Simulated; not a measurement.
## YbSi2: single-point calculation (part 1 of 3)

YbSi2 (slab, 18 atoms in the cell), computed with DFT, PBEsol, plane waves, PAW, Ueff = -5 eV on Yb f, no spin polarisation.

The run did not end well.

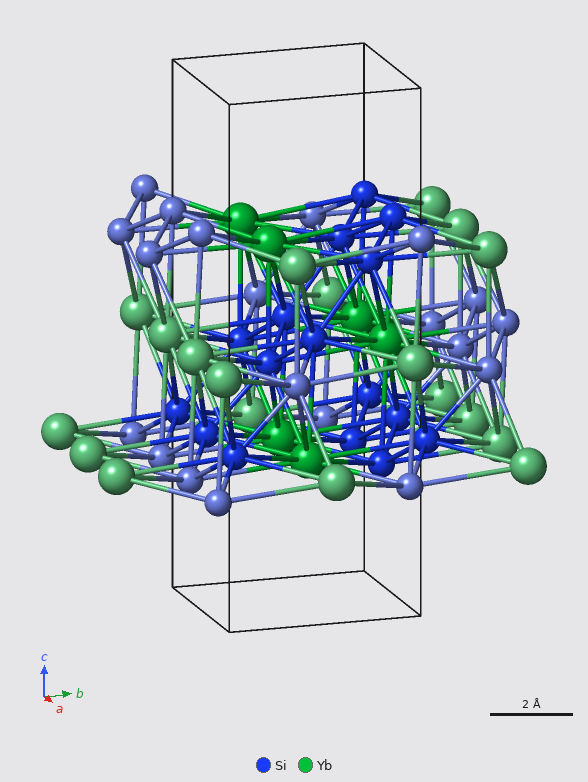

The structure as given in the input (ball-and-stick view of the cell of the calculation, with the vacuum cut short, seen slightly off an axis; neighbours outside the cell are drawn fainter).

Outcome:

```json
{"quantity": "outcome", "value": "not converged"}
{"quantity": "hardware", "value": "4 threads of AMD EPYC (Zen 3), 24 GiB of memory available, shared host"}
{"quantity": "wall time", "value": "4.5 min (CPU time 18 min)"}
{"quantity": "peak memory", "value": "3.5 GiB"}
```

What went wrong:

A setting was made wrong on purpose: an enormous or negative U (`hamiltonian.hubbard`). Such a U lies far outside the physical range. The run did not converge: “did not converge after 80 iterations: dr2 = 7.07e-4 (threshold 1.00e-7), under the density mixer `msr1`, which `scf.mixing.algorithm: auto` chose by the deck's other keys (type `scf.mixing.algorithm: msr1` to keep it) …” Its last values aren't those of a finished run.

The input:
```yaml
crystal:
  lattice:
    - [8.0058766025, 0.0, 0.0]
    - [-2.0014691506, 5.153097582, 0.0]
    - [0.0, 0.0, 22.9848329358]
  atoms:
    - { symbol: Si, position: [0.71928467, 0.8771386799, 0.3698090834] }
    - { symbol: Si, position: [0.21928467, 0.8771386799, 0.3698090834] }
    - { symbol: Yb, position: [0.363141604, 0.4525664159, 0.3884077858] }
    - { symbol: Yb, position: [0.863141604, 0.4525664159, 0.3884077858] }
    - { symbol: Si, position: [0.506998538, 0.0279941519, 0.4070064881] }
    - { symbol: Si, position: [0.006998538, 0.0279941519, 0.4070064881] }
    - { symbol: Si, position: [0.082426274, 0.3297050958, 0.4814012976] }
    - { symbol: Si, position: [0.582426274, 0.3297050958, 0.4814012976] }
    - { symbol: Yb, position: [0.7258317266, 0.9034404345, 0.5033056304] }
    - { symbol: Yb, position: [0.2258317266, 0.9034404345, 0.5033056304] }
    - { symbol: Si, position: [0.8704101291, 0.4818929426, 0.5195466263] }
    - { symbol: Si, position: [0.3704101291, 0.4818929426, 0.5195466263] }
    - { symbol: Si, position: [0.4374038488, 0.7496485752, 0.6032689157] }
    - { symbol: Si, position: [0.9374038488, 0.7496485752, 0.6032689157] }
    - { symbol: Yb, position: [0.0827594098, 0.3306942952, 0.6113335378] }
    - { symbol: Yb, position: [0.5827594098, 0.3306942952, 0.6113335378] }
    - { symbol: Si, position: [0.2334604805, 0.9338184857, 0.6370419577] }
    - { symbol: Si, position: [0.7334604805, 0.9338184857, 0.6370419577] }
basis:
  ecutwfc: 420
kpoints:
  mp_grid: { grid: [4, 6, 1] }
hamiltonian:
  xc: pbesol
  hubbard: { sites: [{ species: Yb, l: f, u_eff: -5.0 }] }
scf:
  occupations: { method: gaussian, width: 0.1 }
  max_iter: 80
output:
  forces: true
  eigenvalues: true
efield:
  axis: 3
  dipole_correction: true
  ramp_width: 0.04
```

Command:
```bash
dft run input.yaml --threads 4 --pin off --max-ram 10240MiB --backend cpu --events-out ev --progress --plain --runs-dir out
```

What the program printed:
```
Si: projections on atomic orbitals take those of the free atom [Ne] 3s2 3p2, of charge +0.00 (hamiltonian.pseudopotentials.projection_atoms); the dataset's partial waves leave at most 6.1e-8 of an orbital's norm unspanned inside its sphere
Yb: projections on atomic orbitals take those of the free atom [Kr 4d10] 4f14 5s2 5p6 5d0 6s2, of charge +0.00 (hamiltonian.pseudopotentials.projection_atoms); the dataset's partial waves leave at most 1.5e-4 of an orbital's norm unspanned inside its sphere
Engine: dft, x86_64-unknown-linux-gnu
Pseudopotentials: kind: paw
Pseudopotential: Si, paw, valence charge 4, recommended cutoff 420 eV (normal), Si.paw
Pseudopotential: Yb, paw, valence charge 24, recommended cutoff 420 eV (normal), Yb.paw
Functional definition: PBEsol
  exchange = pbesol_x
  correlation = pbesol_c
Crystal: 18 atoms, lattice volume = 948.241 Å³
Basis set: ecut = 420 eV, 18595 PW (Γ), exchange–correlation on 108×80×320 points (8 copies of the dense FFT grid, shifted against one another)
Bands: 116, of which v1, the nominal top of the filled ones, is band 96 counted from 1 (95 counted from 0)
Symmetry: 2 space group operations
Space group: P1 (ITA 1), of the structure as read, at distance tolerance 9.8e-5 Å
k-points: 14 of 24 (time reversal used)
Non-local potential: Si, projectors of the file, l = 0: 2, l = 1: 2, l = 2: 2
Non-local potential: Yb, projectors of the file, l = 0: 3, l = 1: 2, l = 2: 2, l = 3: 3
PAW form: soft (Blöchl's): semilocal exchange-correlation on the pseudo side does not see the compensation charge
PAW frozen core: Si, regenerated for the run's functional, and the local potential with it (the file was generated under x = pbe(κ = 0.804, μ = 0.2195149727645171), c = pbe(β = 0.06672455060314922))
PAW frozen core: Yb, regenerated for the run's functional, and the local potential with it (the file was generated under x = pbe(κ = 0.804, μ = 0.2195149727645171), c = pbe(β = 0.06672455060314922))
PAW one-centre angular grid: Si, 110 points (default); XC on 64 Gauss nodes
PAW one-centre angular grid: Yb, 590 points (default); XC on 64 Gauss nodes
Initial density: superposition of atomic densities (neutral atoms: chi_scale 0, normalization atom)
Initial wavefunctions: pseudopotential atomic-orbital guess
Functional: x = pbesol(κ = 0.804, μ = 0.12345679012345678), c = pbesol(β = 0.046)
```
